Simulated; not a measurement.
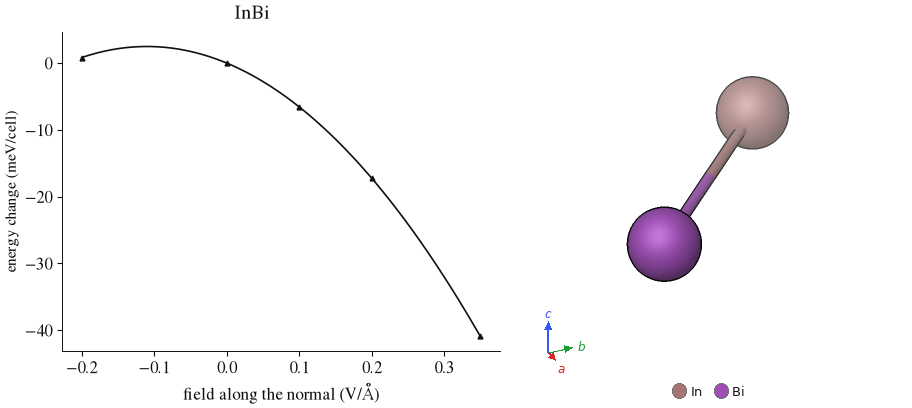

Computed with an electronic-structure code: a free-standing sheet in an external electric field along +c, atoms held, the sheet is isolated along c, plane waves with PAW datasets, Γ-centred k mesh. Level: PBE with D3(BJ), no spin polarisation.

| setting | value |
| --- | --- |
| wave cutoff | 420 eV |
| k mesh | 9×9×1 |
| occupations | Gaussian |
| smearing width | 0.01 eV |
| cell kind | slab |
| boundary | isolated |

Starting cell:
```xyz
2
Lattice="4.7705 0.0000 0.0000 -2.3853 4.1314 0.0000 0.0000 0.0000 28.0000" Properties=species:S:1:pos:R:3 pbc="T T T"
In    0.0000    2.7543   14.4350
Bi    2.3853    1.3771   13.5650
```

Caption: Energy change against field along the normal for InBi (a slab or sheet, periodic in two directions). The slab (repeated in the plane, vacuum cut away) is drawn beside the plot.

A parabola through the points at small field, E = −pF − αF²/2, gives a polarisability α of 0.41 e·Å²/V per cell and a dipole p of 0.045 e·Å, which tilts the curve. The energy change falls from 0.82 meV/cell at field along the normal −0.20 V/Å to −40.94 meV/cell at 0.35 V/Å.

Keep in mind: a crossing between the sampled k points may be missed; odd k mesh can miss points on the zone edge.

Cost: 4 timed runs behind this (PBE+D3(BJ) single point; inputs of 2 atoms) took 26 to 29 s of wall time each, on one thread (processor not recorded). Launch command: `dft run input.yaml --threads 1 --pin off --max-ram 3072MiB --backend cpu --events-out ev --progress --plain --runs-dir out`. The program was a development build.
